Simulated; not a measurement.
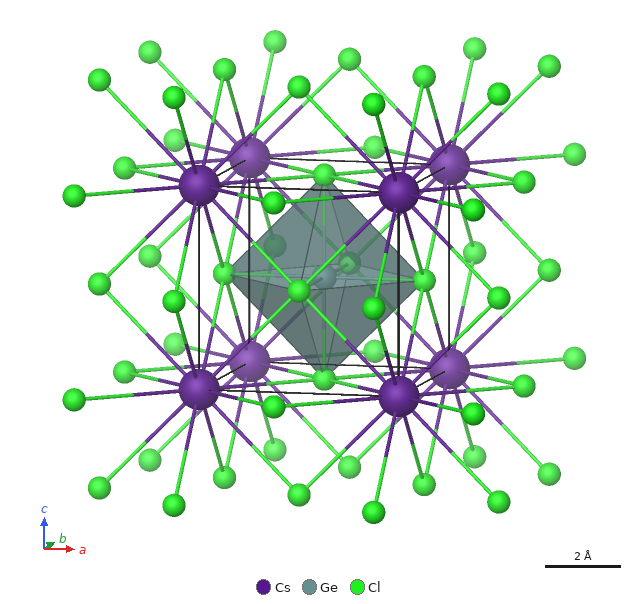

A polyhedral picture of a crystal structure, seen slightly off an axis. The conventional unit cell is drawn as a box. A few atoms beyond the faces are included.

CsGeCl₃, space group Pm-3m (No. 221), a = 5.55 Å, b = 5.55 Å, c = 5.55 Å, α = 90.00°, β = 90.00°, γ = 90.00°.

Method: DFT, r2SCAN, plane waves, PAW; 500 eV cutoff, a 6×6×6 k-point grid, no spin polarisation.

### What is the band gap, if any?

A semiconductor at this level, with a gap of 1.71 eV, direct.

### Which way would the volume go on relaxing?

The computed pressure is -3.3 GPa (stretched: it would shrink).

The model was built from a structure type filled with these elements by a generator (whether the compound takes this form wasn't checked). The cell was then strained or its atoms displaced on purpose. It was the input of a calculation with the program.

The r2SCAN single point behind this (5 atoms in its input) took 6.2 s of wall time on 2 threads (processor not recorded). The command was `dft run input.yaml --threads 2 --pin off --max-ram 2211MiB --backend cpu --events-out ev --progress --plain --runs-dir out`. The program was a development build.
